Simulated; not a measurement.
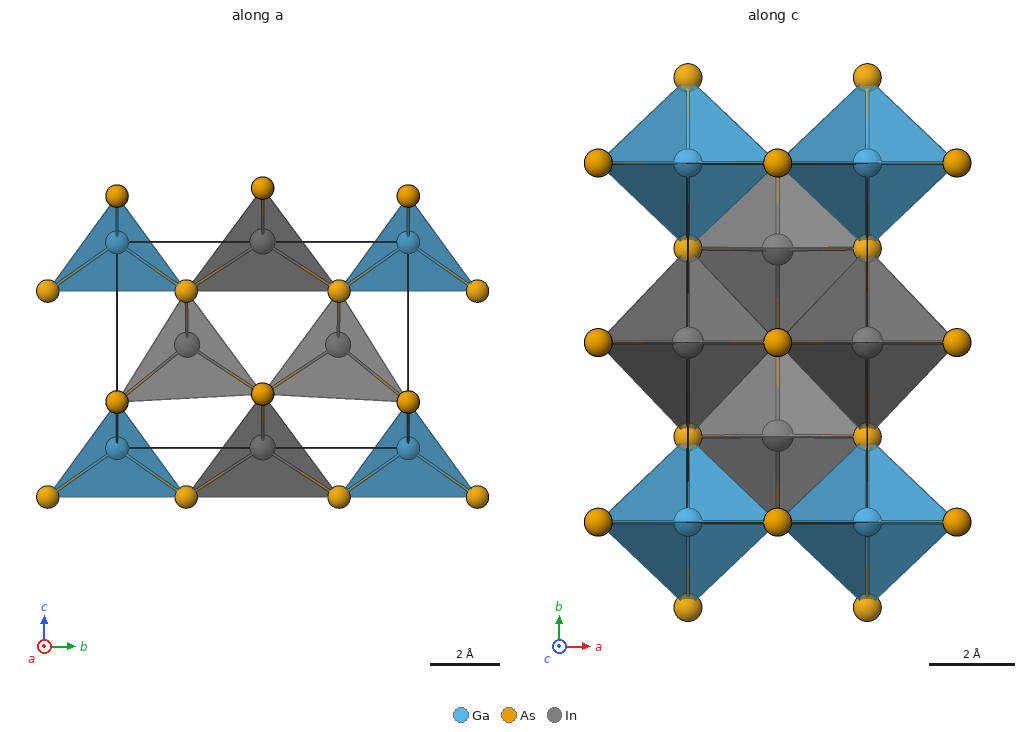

Polyhedral representation of a periodic structure, projected along the a axis and along the c axis. Thin lines show the conventional unit cell, with boundary atoms drawn in all their periodic places. A few atoms beyond the faces are included.

In₃GaAs₄, space group Pmm2 (No. 25), a = 4.24 Å, b = 8.49 Å, c = 6.00 Å, α = 90.00°, β = 90.00°, γ = 90.00°.

Method used: difference of finished runs, DFT, HSE06, plane waves, PAW. It ran with an energy cutoff of 420 eV.

> Predict the gap.

A semiconductor at this level, with a gap of 0.50 eV.

It derives from a structure type filled with these elements by a generator (whether the compound takes this form wasn't checked). Earlier steps of the study may have refined or changed the cell and positions. An electronic-structure calculation with the program was run on it.
